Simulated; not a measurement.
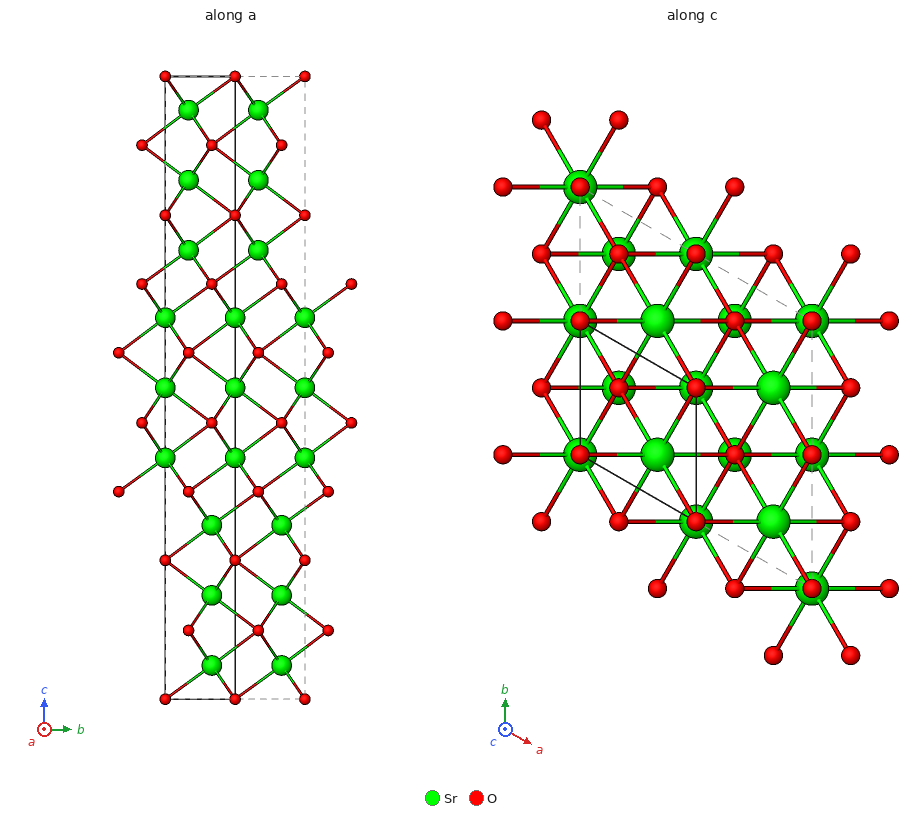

View along the a axis and along the c axis, drawn as a ball-and-stick model. The structure is repeated 2×2×1 times; solid lines mark one conventional unit cell. Some neighbours outside the box are added.

SrO, space group R-3m (No. 166), a = 3.69 Å, b = 3.69 Å, c = 28.49 Å, α = 90.00°, β = 90.00°, γ = 120.00°.

Setup: DFT PBE, scalar-relativistic, plane waves, PAW; 420 eV cutoff, k-points about 0.33 Å⁻¹ apart, Gaussian smearing of 0.02 eV, no spin polarisation.

> Is the electronic structure metallic or gapped?

An insulator at this level, with a gap of 3.26 eV on the k-mesh (the true edges may lie between mesh points, so the gap can be somewhat smaller).

It goes back to a structure type filled with these elements by a generator (whether the compound takes this form wasn't checked). It was relaxed at fixed volume with DFT PBE, scalar-relativistic, plane waves, PAW.

At this level of theory the cell isn't at rest (stretched, at -4 GPa), so its distances can differ from those at equilibrium, the more so the softer the solid.

The PBE fixed-volume relaxation behind this (6 atoms in its input) took 28 s of wall time on one thread of Arm Neoverse V1, with a peak memory of 0.35 GiB. The command was `dft run input.yaml --threads 1 --pin off --max-ram 2560MiB --backend cpu --events-out ev --progress --plain --runs-dir out`. The host was shared with other jobs. The program was a development build.
